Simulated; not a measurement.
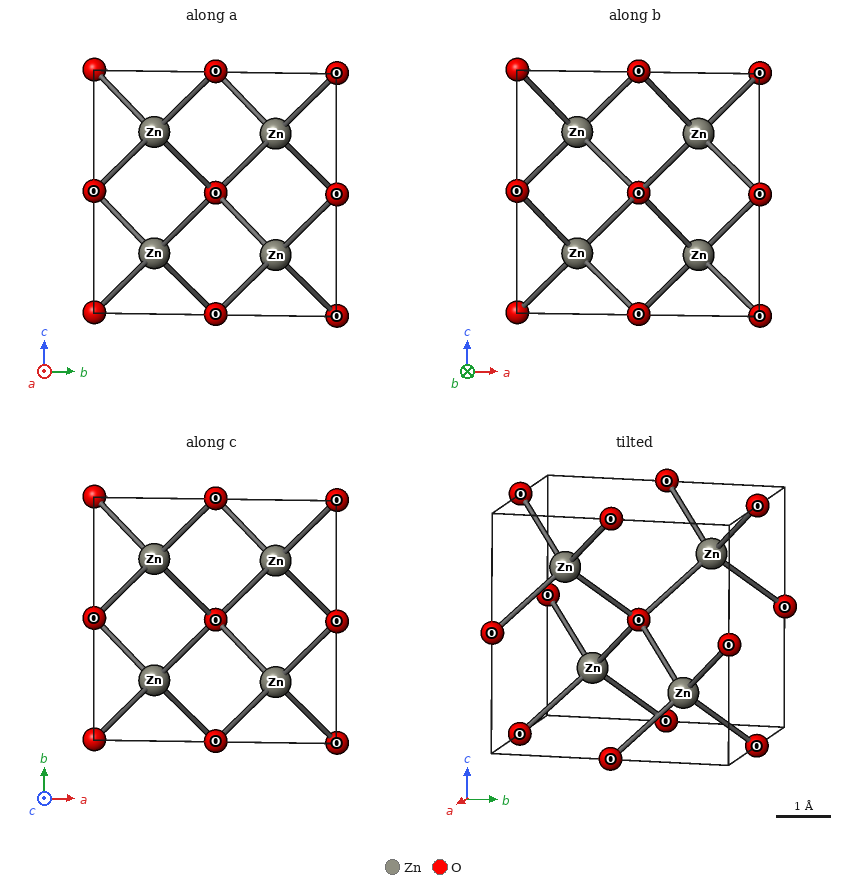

This ball-and-stick model is shown along the a axis, along the b axis, along the c axis and slightly off an axis. The wireframe shows the drawn cell (a repeat of the simulation cell).

Lattice parameters: a = 4.573 Å, b = 4.573 Å, c = 4.573 Å, α = 90.81°, β = 90.81°, γ = 90.81°. Put a along x and b in the xy plane.

Question: Turn the picture into a POSCAR file, with free fractional coordinates to two decimals.

Answer:
```
Zn O
1.0
     4.573    0.000    0.000
    -0.065    4.572    0.000
    -0.065   -0.066    4.572
Zn O
4 4
Direct
  0.25 0.25 0.25
  0.75 0.75 0.25
  0.75 0.25 0.75
  0.25 0.75 0.75
  0.50 0.00 0.00
  0.00 0.50 0.00
  0.00 0.00 0.50
  0.50 0.50 0.50
```

Starting structure: a structure type filled with these elements by a generator (whether the compound takes this form wasn't checked). The cell was then strained or its atoms displaced on purpose. The program was used for an electronic-structure calculation on it.

At this level of theory the cell isn't at rest (compressed, at 4 GPa), so its distances can differ from those at equilibrium, the more so the softer the solid.

Timing: the PBE single point behind this (2 atoms in its input) took 1.3 s of wall time on 4 threads (processor not recorded). The program was a development build.
